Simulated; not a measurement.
# What a change does: single-point calculation on GeSe

System: GeSe (Pnma, 8 atoms in the cell).
Method of the first run: DFT PBE+D3(BJ), scalar-relativistic, plane waves, PAW, no spin polarisation.

The structure was built on a prototype by a generator; it need not be a known phase. Text and figures count atoms from 1; the logs count them from 0 in places.

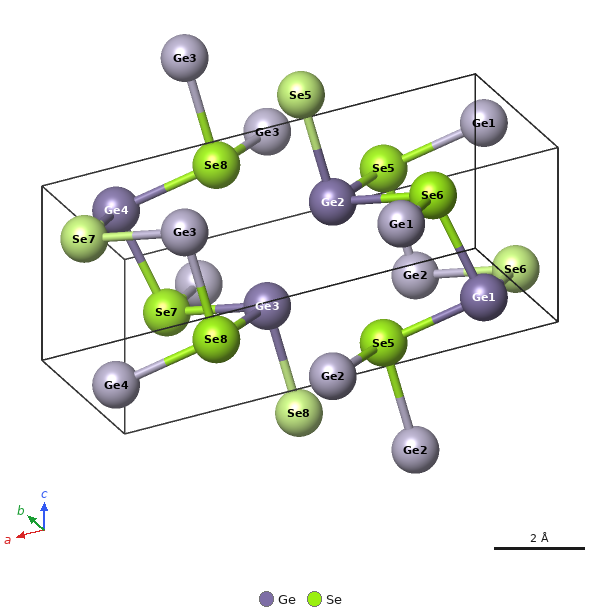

The structure (ball-and-stick view of the cell of the calculation, seen at an oblique angle; neighbours outside the cell are drawn fainter; atoms are numbered from 1 in the order of the input).

### The input, the first run
```yaml
crystal:
  lattice:
    - [10.962217357, 0.0, 0.0]
    - [0.0, 3.8785741874, 0.0]
    - [0.0, 0.0, 4.4256704417]
  atoms:
    - { symbol: Ge, position: [0.1232970263, 0.25, 0.1138629737] }
    - { symbol: Ge, position: [0.3767029737, 0.75, 0.6138629737] }
    - { symbol: Ge, position: [0.6232970263, 0.25, 0.3861370263] }
    - { symbol: Ge, position: [0.8767029737, 0.75, 0.8861370263] }
    - { symbol: Se, position: [0.3547006647, 0.25, 0.0021652034] }
    - { symbol: Se, position: [0.1452993353, 0.75, 0.5021652034] }
    - { symbol: Se, position: [0.8547006647, 0.25, 0.4978347966] }
    - { symbol: Se, position: [0.6452993353, 0.75, 0.9978347966] }
basis:
  ecutwfc: 420
kpoints:
  mp_grid: { grid: [4, 8, 6] }
  band_path:
    path:
      - [0.0, 0.0, 0.0]
      - [0.5, 0.0, 0.0]
      - [0.5, 0.5, 0.0]
      - [0.0, 0.5, 0.0]
      - [0.0, 0.0, 0.5]
      - [0.5, 0.0, 0.5]
      - [0.5, 0.5, 0.5]
      - [0.0, 0.5, 0.5]
      - [0.0, 0.0, 0.34375]
      - [0.0, 0.0, -0.067708]
    npoints: 1
hamiltonian:
  xc: pbe
  dispersion: d3bj
scf:
  occupations: { method: gaussian, width: 0.02 }
  n_extra_bands: 7
output:
  forces: true
  stress: true
  eigenvalues: true
```

Command:
```bash
dft run input.yaml --threads 4 --pin off --max-ram 10240MiB --backend cpu --events-out ev --progress --plain --runs-dir out
```

Hardware: 4 threads of AMD EPYC (Zen 5), 192 GiB of memory available, shared host.

### Output, shortened to warnings, some set-up lines, iterations and results (the first run)
```
WARN: dispersion: an atom stands within reach of a switch of its C6 between two reference coordination numbers of its element: through that C6 alone, e_disp changes by 0.025 eV or more while the distances to its neighbours run over a stretch of 0.05 Å that contains this geometry (sites counted from 0 in the run's list of atoms or, in a supercell that it derives, in that cell's: here a list of 8) …
Basis set: ecut = 420 eV, 3699 PW (Γ), exchange–correlation on 150×54×60 points (8 copies of the dense FFT grid, shifted against one another)
Symmetry: 8 space group operations
k-points: 60 of 192
Initial density: superposition of atomic densities (neutral atoms: chi_scale 0, normalization atom), corrected by the library's trained network
[...]
SCF iter   1: F=—  HF=-39060.910931 eV  |F-HF|=—  |Δ(HF+E_count)|=         —  Δρ=1.39e-3  dr2=4.76e-3  ethr=1.77e-3  ⟨swp⟩=6.1  Hψ=13934  notcnv=0
SCF iter   2: F=—  HF=-39060.908923 eV  |F-HF|=—  |Δ(HF+E_count)|=   2.01e-3  Δρ=7.62e-4  dr2=1.31e-3  ethr=3.96e-6  ⟨swp⟩=2.0  Hψ=8596  notcnv=0  defer=92
SCF iter   3: F=—  HF=-39060.909305 eV  |F-HF|=—  |Δ(HF+E_count)|=   3.82e-4  Δρ=2.10e-4  dr2=9.26e-5  ethr=1.09e-6  ⟨swp⟩=2.0  Hψ=7744  notcnv=0  defer=92
SCF iter   4: F=—  HF=-39060.909259 eV  |F-HF|=—  |Δ(HF+E_count)|=   4.57e-5  Δρ=1.02e-4  dr2=2.24e-5  ethr=7.72e-8  ⟨swp⟩=2.0  Hψ=7482  notcnv=0  defer=92
SCF iter   5: F=—  HF=-39060.909172 eV  |F-HF|=—  |Δ(HF+E_count)|=   8.73e-5  Δρ=2.74e-5  dr2=1.84e-6  ethr=1.87e-8  ⟨swp⟩=2.0  Hψ=7482  notcnv=0  defer=92
SCF iter   6: F=—  HF=-39060.909173 eV  |F-HF|=—  |Δ(HF+E_count)|=   1.05e-6  Δρ=8.68e-6  dr2=1.41e-7  ethr=1.53e-9  ⟨swp⟩=2.0  Hψ=7482  notcnv=0  defer=92
SCF iter   7: F=-39060.909173 eV  HF=-39060.909173 eV  |F-HF|=6.55e-10  |Δ(HF+E_count)|=   1.16e-7  Δρ=1.41e-6  dr2=3.41e-9  ethr=8.33e-11  ⟨swp⟩=7.5  Hψ=17149  notcnv=0
SCF 1 converged in 7 iterations: F = -39060.909173 eV  dr2 = 3.41e-9
NSCF: frozen V_eff on 10 k-points
SCF converged after 7 iterations
Free energy (F): -39060.909173 eV
Harris-Foulkes:  -39060.909173 eV  (|F-HF|=6.55e-10)
Internal energy: -39060.909173 eV  (E = F + TS)
E sigma→0 (E₀):  -39060.909173 eV
Fermi energy:    8.673963 eV
--- Per-component energies (eV) ---
  E_band       = -2113.604568
  E_kinetic    = 909.917995
  E_local      = -18936.981563  (includes V_loc(G=0)·N_el)
  E_nonlocal   = -725.861899
  E_hartree    = 8813.717890
  E_xc         = -717.358558
  E_vxc        = -647.868972  (∫ρ·V_xc dr)
  E_paw        = -15705.287567  (= ΣΔE_a)
  E_vpaw       = -340.241562  (= ΣTr[D̂ρ^β])
  E_aug_tail   = -0.001242  (compensation charges beyond the density's cutoff)
  E_ewald      = -12696.189844
  E_disp       = -2.864385  (pairwise vdW)
  E_smearing   = -0.000000  (= −TS)
  E_closure    = -0.000000  (closes the sum)
  Σ components = -39060.909173   (vs F -39060.909173, Δ=0.00e0)
--- Forces (eV/Å), atoms counted from 1 ---
  atom   1  Ge     0.00084257     0.00000000     0.00027527
  atom   2  Ge    -0.00084257     0.00000000     0.00027527
  atom   3  Ge     0.00084257     0.00000000    -0.00027527
  atom   4  Ge    -0.00084257     0.00000000    -0.00027527
  atom   5  Se    -0.00050907     0.00000000    -0.00025304
  atom   6  Se     0.00050907     0.00000000    -0.00025304
  atom   7  Se    -0.00050907     0.00000000     0.00025304
  atom   8  Se     0.00050907     0.00000000     0.00025304
  max |Σ_I F_I| component: 2.17e-19 eV/Å
--- Stress (GPa, compression-positive) ---
       -0.007957       0.000000       0.000000
        0.000000      -0.014225       0.000000
        0.000000       0.000000       0.006253
  P = ⅓ Tr σ = -0.0053 GPa (-0.053 kbar)
```

For the second run the input was changed thus:
```diff
-  n_extra_bands: 7
+  n_extra_bands: 14
-  forces: true
-  stress: true
+magnetization:
+  noncollinear: true
+  spin_orbit: true
```

How does the second run compare with the first run?

Spin–orbit coupling is switched on. The total energies belong to different models, so their difference says nothing on which is more stable or more accurate. The SCF takes 9 iterations against 7. On the same kind of shared host the second run took about 6.7 times as long. The two runs start from different initial densities, which also moves the count.

### Output, shortened to warnings, some set-up lines, iterations and results (the second run)
```
WARN: dispersion: an atom stands within reach of a switch of its C6 between two reference coordination numbers of its element: through that C6 alone, e_disp changes by 0.025 eV or more while the distances to its neighbours run over a stretch of 0.05 Å that contains this geometry (sites counted from 0 in the run's list of atoms or, in a supercell that it derives, in that cell's: here a list of 8) …
Basis set: ecut = 420 eV, 3699 PW (Γ)
Symmetry: 8 space group operations + 8 with time reversal
k-points: 60 of 192
Initial density: superposition of atomic densities (chi_scale 0.1, normalization cell, long waves kept (reshape's long-wave potential 0.02 eV rms))
[...]
SCF iter   1: F=—  HF=-39062.924256 eV  |F-HF|=—  |Δ(HF+E_count)|=         —  Δρ=3.55e-2  dr2=3.34e0  dr2_m=0.00e0 (ungated)  ethr=3.10e-3  |M|=0.00e0 ∫|m|=0.00e0 μB  …
SCF iter   2: F=—  HF=-39062.317436 eV  |F-HF|=—  |Δ(HF+E_count)|=   6.07e-1  Δρ=2.33e-2  dr2=1.25e0  dr2_m=0.00e0 (ungated)  ethr=2.79e-3  |M|=0.00e0 ∫|m|=0.00e0 μB  …
SCF iter   3: F=—  HF=-39061.972712 eV  |F-HF|=—  |Δ(HF+E_count)|=   3.45e-1  Δρ=7.55e-3  dr2=8.64e-2  dr2_m=0.00e0 (ungated)  ethr=1.04e-3  |M|=0.00e0 ∫|m|=0.00e0 μB  …
SCF iter   4: F=—  HF=-39061.959436 eV  |F-HF|=—  |Δ(HF+E_count)|=   1.33e-2  Δρ=2.07e-3  dr2=9.13e-3  dr2_m=0.00e0 (ungated)  ethr=7.20e-5  |M|=0.00e0 ∫|m|=0.00e0 μB  …
SCF iter   5: F=—  HF=-39061.960776 eV  |F-HF|=—  |Δ(HF+E_count)|=   1.34e-3  Δρ=4.87e-4  dr2=4.78e-4  dr2_m=0.00e0 (ungated)  ethr=7.61e-6  |M|=0.00e0 ∫|m|=0.00e0 μB  …
SCF iter   6: F=—  HF=-39061.961165 eV  |F-HF|=—  |Δ(HF+E_count)|=   3.89e-4  Δρ=1.74e-4  dr2=4.80e-5  dr2_m=0.00e0 (ungated)  ethr=3.98e-7  |M|=0.00e0 ∫|m|=0.00e0 μB  …
SCF iter   7: F=—  HF=-39061.961050 eV  |F-HF|=—  |Δ(HF+E_count)|=   1.15e-4  Δρ=5.97e-5  dr2=5.55e-6  dr2_m=0.00e0 (ungated)  ethr=4.00e-8  |M|=0.00e0 ∫|m|=0.00e0 μB  …
SCF iter   8: F=—  HF=-39061.961057 eV  |F-HF|=—  |Δ(HF+E_count)|=   7.25e-6  Δρ=1.21e-5  dr2=2.56e-7  dr2_m=0.00e0 (ungated)  ethr=4.62e-9  |M|=0.00e0 ∫|m|=0.00e0 μB  …
SCF iter   9: F=-39061.961057 eV  HF=-39061.961057 eV  |F-HF|=1.50e-8  |Δ(HF+E_count)|=   3.51e-7  Δρ=2.81e-6  dr2=1.34e-8  dr2_m=0.00e0 (ungated)  ethr=8.33e-11  |M|=0.00e0 …
SCF 1 converged in 9 iterations: F = -39061.961057 eV  dr2 = 1.34e-8
NSCF: frozen V_eff on 10 k-points
SCF converged after 9 iterations
Magnetization: |M| = 0.0000 μB,  M = (+0.0000, +0.0000, +0.0000) μB
Absolute magnetization: 0.0000 μB (∫|m|)
  site 0: m = (+0.0000, +0.0000, +0.0000) μB, |m| = 0.0000 μB  (R = 1.07 Å)
  site 1: m = (+0.0000, +0.0000, +0.0000) μB, |m| = 0.0000 μB  (R = 1.07 Å)
  site 2: m = (+0.0000, +0.0000, +0.0000) μB, |m| = 0.0000 μB  (R = 1.07 Å)
  site 3: m = (+0.0000, +0.0000, +0.0000) μB, |m| = 0.0000 μB  (R = 1.07 Å)
  site 4: m = (+0.0000, +0.0000, +0.0000) μB, |m| = 0.0000 μB  (R = 1.07 Å)
  site 5: m = (+0.0000, +0.0000, +0.0000) μB, |m| = 0.0000 μB  (R = 1.07 Å)
  site 6: m = (+0.0000, +0.0000, +0.0000) μB, |m| = 0.0000 μB  (R = 1.07 Å)
  site 7: m = (+0.0000, +0.0000, +0.0000) μB, |m| = 0.0000 μB  (R = 1.07 Å)
Free energy (F): -39061.961057 eV
Harris-Foulkes:  -39061.961057 eV  (|F-HF|=1.50e-8)
Internal energy: -39061.961057 eV  (E = F + TS)
E sigma→0 (E₀):  -39061.961057 eV
Fermi energy:    8.681179 eV
--- Per-component energies (eV) ---
  E_band       = -2113.028220
  E_kinetic    = 910.318527
  E_local      = -18937.442785  (includes V_loc(G=0)·N_el)
  E_nonlocal   = -724.106131
  E_hartree    = 8813.998794
  E_xc         = -717.451276
  E_vxc        = -647.986103  (∫ρ·V_xc dr)
  E_paw        = -15708.222711  (= ΣΔE_a)
  E_vpaw       = -341.809586  (= ΣTr[D̂ρ^β])
  E_aug_tail   = -0.001245  (compensation charges beyond the density's cutoff)
  E_ewald      = -12696.189844
  E_disp       = -2.864385  (pairwise vdW)
  E_smearing   = -0.000000  (= −TS)
  E_closure    = 0.000000  (closes the sum)
  Σ components = -39061.961057   (vs F -39061.961057, Δ=0.00e0)
```

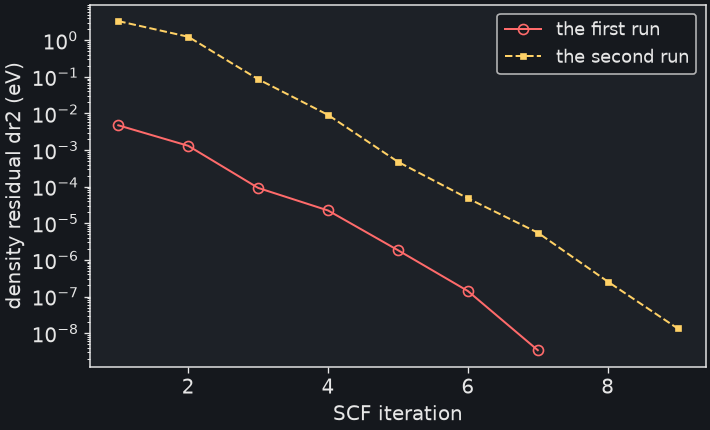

Convergence of the two runs: density residual dr2 against the SCF iteration. The first run takes 7 iterations in all, and the second run takes 9.

### The two runs side by side

| quantity | the first run | the second run |
| --- | --- | --- |
| outcome | converged | converged |
| free energy per atom (eV) | −4882.6136 | −4882.7451 |
| gap on the mesh (eV) | 0.73 | 0.70 |
| pressure (GPa) | −0.01 | – |
| largest force (eV/Å) | 0.001 | – |
| SCF iterations | 7 | 9 |
| irreducible k-points | 60 | 60 |
| plane waves at Γ | 3699 | 3699 |
| net moment of the cell (μB) | – | 0.00 |
| absolute moment of the cell (μB) | – | 0.00 |
| wall time (shared host) | 6.5 s | 43 s |
